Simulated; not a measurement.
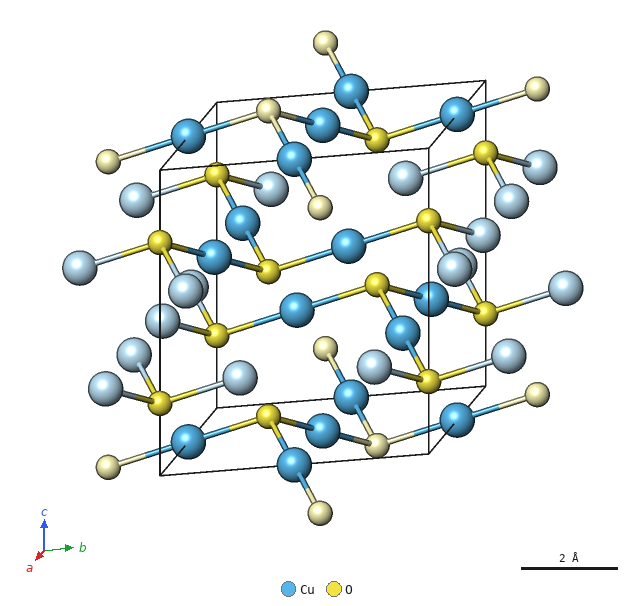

A ball-and-stick rendering, viewed slightly off an axis. The parallelepiped is the conventional unit cell. The bonded neighbours beyond the faces are included, in fainter colours.

Cu3O2, space group R-3m (No. 166), a = 5.925 Å, b = 5.925 Å, c = 6.593 Å, α = 90.00°, β = 90.00°, γ = 120.00°. Origin of the cell: a structure type filled with these elements by a generator (whether the compound takes this form wasn't checked). Earlier steps of the study may have refined or changed the cell and positions. The program was used for an electronic-structure calculation on it.

This one geometry was computed with an electronic-structure code (DFT, plane waves, PAW) at three levels of theory: PBE+U (U_eff = 4.00 eV on Cu d), PBE and r2SCAN.

Question: Which level gives the highest pressure at this volume, and what does that say about its equilibrium volume?

Answer: Highest: PBE+U (U_eff = 4.00 eV on Cu d) (1.9 GPa), which points to the largest equilibrium volume. Lowest, with the smallest volume: r2SCAN (-4.9 GPa). Levels within 0.5 GPa of each other can't be told apart.

Question: How does the band gap change with the level of theory?

Answer: All levels give a metal.

Question: Collect the results in a table.

Answer:
| level | cutoff (eV) | k-mesh of the run's cell | gap (eV) | pressure (GPa) |
| --- | --- | --- | --- | --- |
| PBE+U (U_eff = 4.00 eV on Cu d) | 420 | 12×12×12 | metal | 1.9 |
| PBE | 420 | 12×12×12 | metal | 0.0 |
| r2SCAN | 500 | 12×12×12 | metal | -4.9 |

Gaps are taken on the k-mesh, the band path or extra points of each run.

Wall time of the runs with 5 atoms in the input: PBE single point, 2.1 min; PBE+U single point, 2.7 min; r2SCAN single point, 3.3 min. They ran on one thread of Arm Neoverse V2. Launch command: `dft run input.yaml --threads 1 --pin off --max-ram 2560MiB --backend cpu --events-out ev --progress --plain --runs-dir out`. Each time covers all that its run computed. The hosts were shared, and the program was a development build.
